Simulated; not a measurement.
# CsGeI3: band-structure calculation (part 2 of 2)

CsGeI3 (10 atoms in the cell); DFT, r2SCAN+rVV10, plane waves, PAW, no spin polarisation; cutoff 500 eV, 4×4×4 k-mesh, Fermi–Dirac smearing of 0.03 eV. The structure was built on a prototype by a generator; it need not be a known phase. The geometry comes from this level: r2scan-rvv10.

Geometry of the input (Å; fractional positions):
```
4.0646  2.3467  8.0445
-4.0646  2.3467  8.0445
0.0000  -4.6934  8.0445
Cs 0.6144  0.6144  0.6144
Cs 0.3856  0.3856  0.3856
Ge 0.8037  0.8037  0.8037
Ge 0.1963  0.1963  0.1963
I  -0.0893  0.9097  0.4123
I  0.9097  0.4123  -0.0893
I  0.4123  -0.0893  0.9097
I  1.0893  0.0903  0.5877
I  0.0903  0.5877  1.0893
I  0.5877  1.0893  0.0903
```

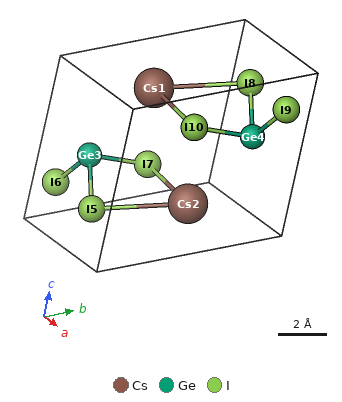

Figure 1. The structure as given in the input (ball-and-stick view of the reduced cell, seen at an oblique angle; atoms are numbered from 1 in the order of the input).

## Output, continued
```
  k-point 13: bands = ["-41.2914", "-41.2913", "-41.2907", "-41.2907", "-41.2907", "-41.2907", "-41.2525", "-41.2525", "-41.2524", "-41.2524", "-41.2515", "-41.2514", "-41.2495", "-41.2495", "-41.2488", "-41.2488", "-41.2485", "-41.2485", "-41.1488", "-41.1487", "-41.1486", "-41.1486", "-41.1485", "-41.1485", "-41.1475", "-41.1475", "-41.1474", "-41.1474", "-41.1470", "-41.1470", "-21.0128", "-21.0128", "-21.0128", "-21.0128", "-20.9879", "-20.9879", "-20.9879", "-20.9879", "-20.9741", "-20.9741", "-17.8724", "-17.8673", "-8.9622", "-8.8389", "-8.2486", "-8.2486", "-8.0838", "-8.0838", "-4.4105", "-4.3941", "-4.3904", "-4.3904", "-4.3274", "-4.3274", "-3.8864", "-3.3475", "0.3468", "0.6983", "0.6983", "0.9441", "0.9441", "1.7421", "1.8092", "1.8092", "2.1777", "2.1860", "2.1860", "2.9175", "3.0403", "3.0660", "3.0660", "3.1318", "3.1318", "3.5008", "6.2487", "7.0870", "7.0870", "7.1430", "7.1430", "7.2140"]
```

## File rho_z.tsv
```
# z_ang	rho[e/angstrom^3]
# format = dft-planar-average/11
# lattice	4.064582270	2.346687669	8.044460235
# lattice	-4.064582270	2.346687669	8.044460235
# lattice	0.000000000	-4.693375334	8.044460236
# sites	10
# site	55	0.000000000	0.000000003	14.827594681
# site	55	0.000000000	0.000000002	9.305786024
# site	32	0.000000000	0.000000004	19.396142231
# site	32	0.000000000	0.000000001	4.737238474
# site	53	-4.060345085	-0.009703434	9.915872034
# site	53	2.021769121	3.521213712	9.915872033
# site	53	2.038575965	-3.511510272	9.915872034
# site	53	4.060345085	0.009703439	14.217508672
# site	53	-2.021769121	-3.521213707	14.217508673
# site	53	-2.038575965	3.511510277	14.217508671
0.000000	2.792148e-1
0.116419	2.941126e-1
0.232837	3.341051e-1
0.349256	3.882214e-1
0.465675	4.447612e-1
0.582093	4.939821e-1
0.698512	5.283460e-1
0.814930	5.429166e-1
0.931349	5.360447e-1
1.047768	5.098401e-1
1.164186	4.707410e-1
1.280605	4.295238e-1
1.397024	3.989210e-1
1.513442	3.877867e-1
1.629861	3.938514e-1
1.746280	4.015581e-1
1.862698	3.909486e-1
1.979117	3.528913e-1
2.095535	2.960632e-1
2.211954	2.385205e-1
2.328373	1.939958e-1
2.444791	1.663115e-1
2.561210	1.525764e-1
2.677629	1.479855e-1
2.794047	1.489556e-1
2.910466	1.548134e-1
3.026885	1.672718e-1
3.143303	1.878875e-1
3.259722	2.159931e-1
3.376140	2.485621e-1
3.492559	2.812201e-1
3.608978	3.094573e-1
3.725396	3.296168e-1
3.841815	3.393488e-1
3.958234	3.377076e-1
4.074652	3.252960e-1
4.191071	3.042893e-1
4.307490	2.782275e-1
4.423908	2.520707e-1
4.540327	2.321854e-1
4.656745	2.246822e-1
4.773164	2.321854e-1
4.889583	2.520707e-1
5.006001	2.782275e-1
5.122420	3.042893e-1
5.238839	3.252960e-1
5.355257	3.377076e-1
5.471676	3.393488e-1
5.588095	3.296168e-1
5.704513	3.094573e-1
5.820932	2.812201e-1
5.937350	2.485621e-1
6.053769	2.159931e-1
6.170188	1.878875e-1
6.286606	1.672718e-1
6.403025	1.548134e-1
6.519444	1.489556e-1
6.635862	1.479855e-1
6.752281	1.525764e-1
6.868700	1.663115e-1
6.985118	1.939958e-1
7.101537	2.385205e-1
7.217955	2.960632e-1
7.334374	3.528913e-1
7.450793	3.909486e-1
7.567211	4.015581e-1
7.683630	3.938514e-1
7.800049	3.877867e-1
7.916467	3.989210e-1
8.032886	4.295238e-1
8.149305	4.707410e-1
8.265723	5.098401e-1
8.382142	5.360447e-1
8.498560	5.429166e-1
8.614979	5.283460e-1
8.731398	4.939821e-1
8.847816	4.447612e-1
8.964235	3.882214e-1
9.080654	3.341051e-1
9.197072	2.941126e-1
```

## File v_z.tsv
```
# z_ang	v_es[eV]	v_tot[eV]
# format = dft-planar-average/11
# xc	r2scan
# density_cutoff_ev	2500
# datasets	Cs=:simpson_from_first_knot:soft:shift=0	Ge=:simpson_from_first_knot:soft:shift=0	I=:simpson_from_first_knot:soft:shift=0
# lattice	4.064582270	2.346687669	8.044460235
# lattice	-4.064582270	2.346687669	8.044460235
# lattice	0.000000000	-4.693375334	8.044460236
# sites	10
# site	55	0.000000000	0.000000003	14.827594681
# site	55	0.000000000	0.000000002	9.305786024
# site	32	0.000000000	0.000000004	19.396142231
# site	32	0.000000000	0.000000001	4.737238474
# site	53	-4.060345085	-0.009703434	9.915872034
# site	53	2.021769121	3.521213712	9.915872033
# site	53	2.038575965	-3.511510272	9.915872034
# site	53	4.060345085	0.009703439	14.217508672
# site	53	-2.021769121	-3.521213707	14.217508673
# site	53	-2.038575965	3.511510277	14.217508671
0.000000	4.025108e0	-5.033454e0
0.116419	4.092156e0	-4.962437e0
0.232837	4.280969e0	-4.753525e0
0.349256	4.555243e0	-4.440367e0
0.465675	4.856167e0	-4.092199e0
0.582093	5.112373e0	-3.779468e0
0.698512	5.267492e0	-3.554048e0
0.814930	5.302493e0	-3.438829e0
0.931349	5.233880e0	-3.413038e0
1.047768	5.092935e0	-3.436176e0
1.164186	4.910280e0	-3.479365e0
1.280605	4.716801e0	-3.521173e0
1.397024	4.544267e0	-3.544190e0
1.513442	4.421667e0	-3.531933e0
1.629861	4.371005e0	-3.463003e0
1.746280	4.403069e0	-3.328889e0
1.862698	4.513938e0	-3.142887e0
1.979117	4.679432e0	-2.927784e0
2.095535	4.857162e0	-2.716239e0
2.211954	5.000172e0	-2.545097e0
2.328373	5.071558e0	-2.437349e0
2.444791	5.061443e0	-2.403177e0
2.561210	4.993054e0	-2.438040e0
2.677629	4.906665e0	-2.506356e0
2.794047	4.833816e0	-2.568451e0
2.910466	4.787298e0	-2.613337e0
3.026885	4.764293e0	-2.642052e0
3.143303	4.754918e0	-2.656247e0
3.259722	4.752868e0	-2.666404e0
3.376140	4.756873e0	-2.681486e0
3.492559	4.761417e0	-2.712939e0
3.608978	4.754126e0	-2.783142e0
3.725396	4.721196e0	-2.897724e0
3.841815	4.648725e0	-3.045781e0
3.958234	4.524891e0	-3.234755e0
4.074652	4.345715e0	-3.476404e0
4.191071	4.120213e0	-3.757342e0
4.307490	3.876015e0	-4.048153e0
4.423908	3.655406e0	-4.307601e0
4.540327	3.501851e0	-4.484175e0
4.656745	3.446882e0	-4.545270e0
4.773164	3.501851e0	-4.484175e0
4.889583	3.655406e0	-4.307601e0
5.006001	3.876015e0	-4.048153e0
5.122420	4.120213e0	-3.757342e0
5.238839	4.345715e0	-3.476404e0
5.355257	4.524891e0	-3.234755e0
5.471676	4.648725e0	-3.045781e0
5.588095	4.721196e0	-2.897724e0
5.704513	4.754126e0	-2.783142e0
5.820932	4.761417e0	-2.712939e0
5.937350	4.756873e0	-2.681486e0
6.053769	4.752868e0	-2.666404e0
6.170188	4.754918e0	-2.656247e0
6.286606	4.764293e0	-2.642052e0
6.403025	4.787298e0	-2.613337e0
6.519444	4.833816e0	-2.568451e0
6.635862	4.906665e0	-2.506356e0
6.752281	4.993054e0	-2.438040e0
6.868700	5.061443e0	-2.403177e0
6.985118	5.071558e0	-2.437349e0
7.101537	5.000172e0	-2.545097e0
7.217955	4.857162e0	-2.716239e0
7.334374	4.679432e0	-2.927784e0
7.450793	4.513938e0	-3.142887e0
7.567211	4.403069e0	-3.328889e0
7.683630	4.371005e0	-3.463003e0
7.800049	4.421667e0	-3.531933e0
7.916467	4.544267e0	-3.544190e0
8.032886	4.716801e0	-3.521173e0
8.149305	4.910280e0	-3.479365e0
8.265723	5.092935e0	-3.436176e0
8.382142	5.233880e0	-3.413038e0
8.498560	5.302493e0	-3.438829e0
8.614979	5.267492e0	-3.554048e0
8.731398	5.112373e0	-3.779468e0
8.847816	4.856167e0	-4.092199e0
8.964235	4.555243e0	-4.440367e0
9.080654	4.280969e0	-4.753525e0
9.197072	4.092156e0	-4.962437e0
```

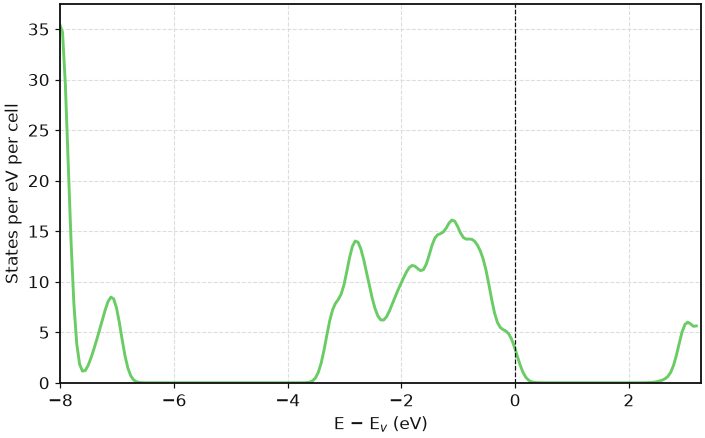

Figure 2. Density of states (the curve is built from the levels of the k mesh with Gaussians 0.3 eV wide, which also blur the band edges), with energies from the valence-band top. There is a gap of 2.61 eV on the k-point mesh. The curves stop near 1.9 eV above the Fermi level, where the computed bands end. Small ripples come from the finite k-point mesh.

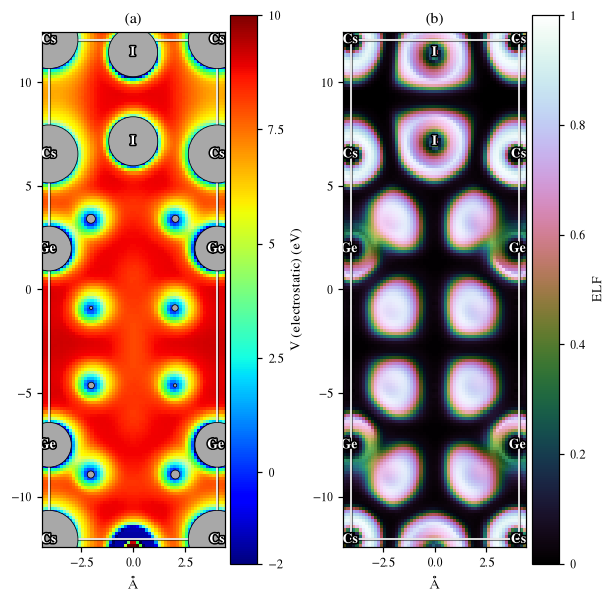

Figure 3. (a) electrostatic potential energy of an electron; (b) electron localisation function on the (100) plane of the conventional cell. Grey discs, where drawn, cover atomic cores. The section cuts through Cs, Ge and I sites. The strong features right at Cs lie inside the PAW spheres (semicore, d or f shells) and say nothing about bonding. Outside the cores the potential energy rises away from the atoms and is highest about 2.9 Å from the nearest atoms; outside the discs it spans about 11 eV, and its zero is arbitrary. In a PAW calculation such maps are meaningful between the atoms, not at the nuclei.

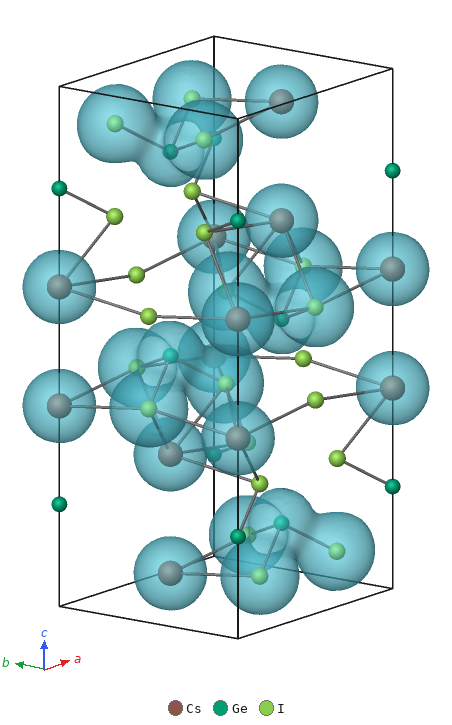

Figure 4. Isosurface of the valence charge density (pseudo) at 0.1 e/Å³ (cyan), seen at an oblique angle. Sticks mark near contacts. The outline is the cell set on symmetry axes. At this value the density breaks into separate islands; it holds about 95 % of the electrons treated as valence (semicore included). It is pinched off along the Cs–I (3.91 Å) and Cs–I (4.11 Å) contacts. On the grid the lowest density along these lines, outside the cores, is 0.37 e/Å³ (Ge–I, 2.74 Å), 0.06 e/Å³ (Cs–I, 3.91 Å) and 0.04 e/Å³ (Cs–I, 4.11 Å).

## Key numbers

```json
{"quantity": "outcome", "value": "converged"}
{"quantity": "space group (tolerance 0.01 Å)", "value": "R-3m (166)"}
{"quantity": "electrons treated", "value": "148"}
{"quantity": "free energy", "value": "−65134.9787 eV"}
{"quantity": "Fermi energy", "value": "4.977 eV"}
{"quantity": "gap on the k-point mesh", "value": "2.61 eV"}
{"quantity": "pressure", "value": "0.00 GPa"}
{"quantity": "largest force (length of the vector)", "value": "0.005 eV/Å"}
{"quantity": "wall time", "value": "41 s (CPU time 2.7 min)"}
{"quantity": "peak memory", "value": "3.7 GiB"}
```

Spin-orbit coupling is left out, which matters for I.

Hardware: 4 threads of Arm Neoverse V2. The host was shared with other jobs. The program was a development build.
